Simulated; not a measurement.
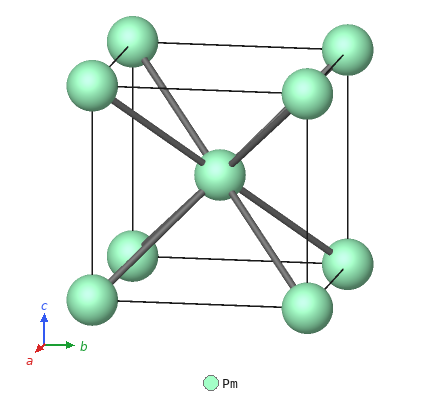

Pm (Im-3m, No. 229): the input geometry of a calculation; the starting structure was generated, so it need not be a known form of this composition.

```xyz
2
Lattice="4.0653 0.0000 0.0000 0.0000 4.0653 0.0000 0.0000 0.0000 4.0653" Properties=species:S:1:pos:R:3 pbc="T T T"
Pm    0.0000    0.0000    0.0000
Pm    2.0326    2.0326    2.0326
```

> What will a Z-contrast image along [001] show? Simulation: incoherent imaging, intensity Z^1.7 per atom, probe width 1.30 Å, thin sample. The probe carries 15 % of its weight in a tail 2.5 times as wide. The display is stretched by a gamma of 0.65; percentages refer to the linear signal. The speckle of an amorphous layer was added.

The columns repeat on a square net with a repeat of 2.87 Å (plane group p4mm). All columns are alike (Pm). The shortest distance between visible columns is 2.87 Å in projection. Along the beam the structure repeats every 4.07 Å (by the cell; the image doesn't show it).

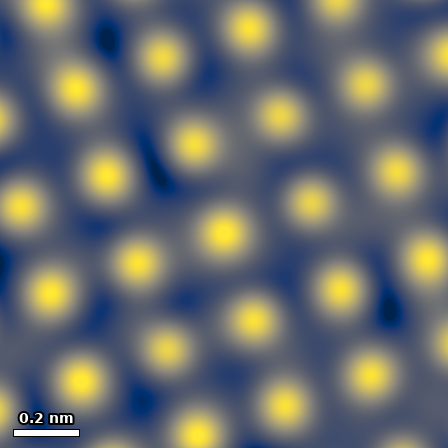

The simulated image.

Time and hardware: the PBE single point behind this took 4.1 s of wall time on 4 threads (processor not recorded). The program was a development build.
